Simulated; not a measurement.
# Ca3SbN: what the fields show

```
Ca Sb N
1.0
     4.85410    0.00000    0.00000
     0.00000    4.85410    0.00000
     0.00000    0.00000    4.85410
Ca Sb N
3 1 1
Direct
  0.00000 0.50000 0.50000
  0.50000 0.00000 0.50000
  0.50000 0.50000 0.00000
  0.00000 0.00000 0.00000
  0.50000 0.50000 0.50000
```

Space group Pm-3m; started from the antiperovskite prototype.

These are results of DFT PBE, spin-orbit coupling, plane waves, PAW, not measurements.

Core electrons are frozen (PAW), and the valence fields are smoothed inside the atomic spheres.

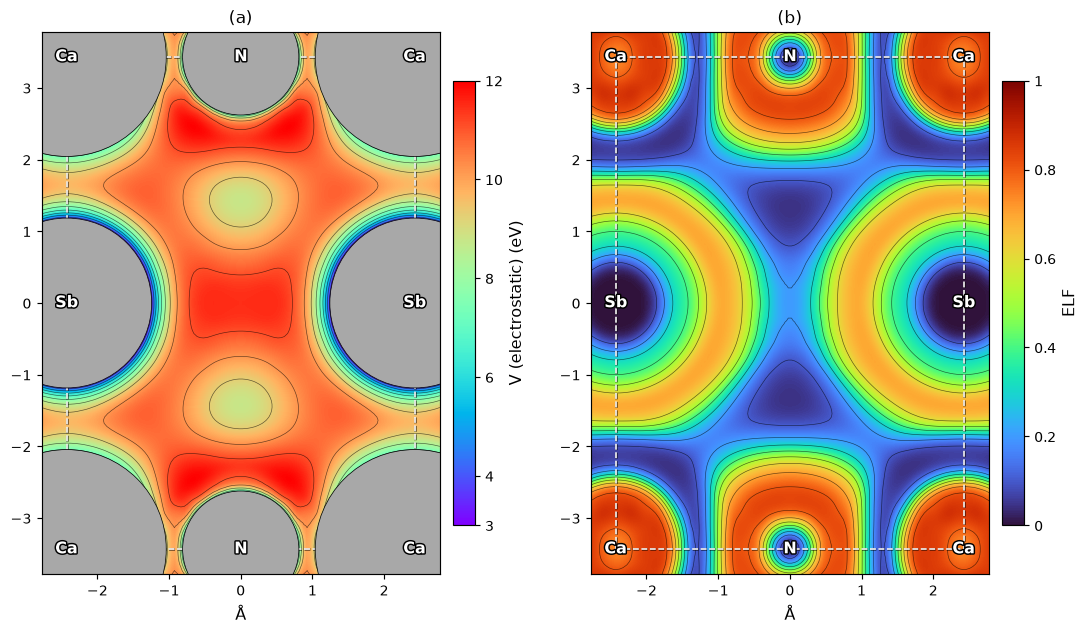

Figure 1. (a) electrostatic potential energy of an electron; (b) ELF on the (11̄0) plane of the conventional cell. Grey discs cover the atomic cores in the potential map.

**What do the fields say about this system?**

The section cuts through Ca, Sb and N sites.
Ca–N (2.43 Å): the ELF peaks at about 0.80 in the valence shell of N, 0.7 Å from its nucleus, and is about 0.15 at the midpoint (an ionic contact with no shared pair).
Ca–Sb (3.43 Å): the ELF peaks at about 0.70 in the valence shell of Sb, 1.5 Å from its nucleus, and drops to about 0.05 between the two atoms.
The features right at Ca lie inside the PAW spheres, where the map follows smoothed inner orbitals and isn't to be read closely.
Outside the cores the potential energy rises away from the atoms and is highest about 1.2 Å from the nearest atoms; its zero is arbitrary.

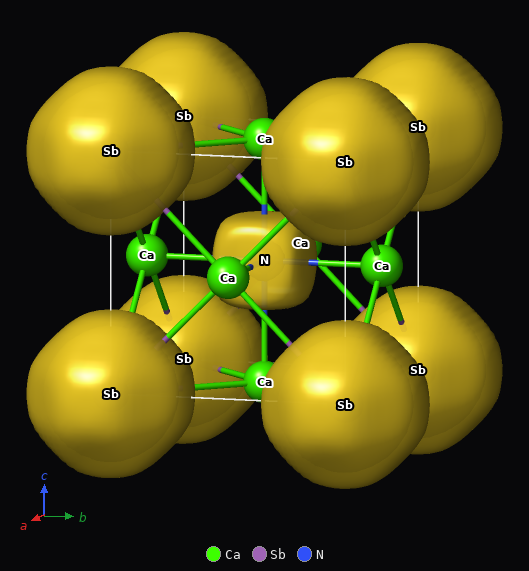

Figure 2. Isosurface of the ELF at 0.65 (yellow), seen slightly off an axis. Only the valence region is drawn (cores and ρ < 0.01 e/Å³ removed). Sticks mark near contacts.

**Where are the electrons localised?**

At this value the surface marks out one region wrapped around N (its valence shell) and one region wrapped around Sb (its valence shell), counted in one cell of 5 atoms. Regions shared between cells count once.

**Does the calculation give a band gap?**

It is gapped, with a Kohn–Sham gap of 0.30 eV at the computed k-points (the band edges may lie off the mesh, which would make the gap smaller).

Cost: the PBE single point with spin-orbit coupling behind this (5 atoms in its input) took 27 s of wall time on 8 threads of Arm Neoverse V1, with a peak memory of 1.3 GiB. Command: `dft run input.yaml --threads 8 --pin off --max-ram 15360MiB --backend cpu --events-out ev --progress --plain --runs-dir out`. The host was shared with other jobs. The program was a development build.
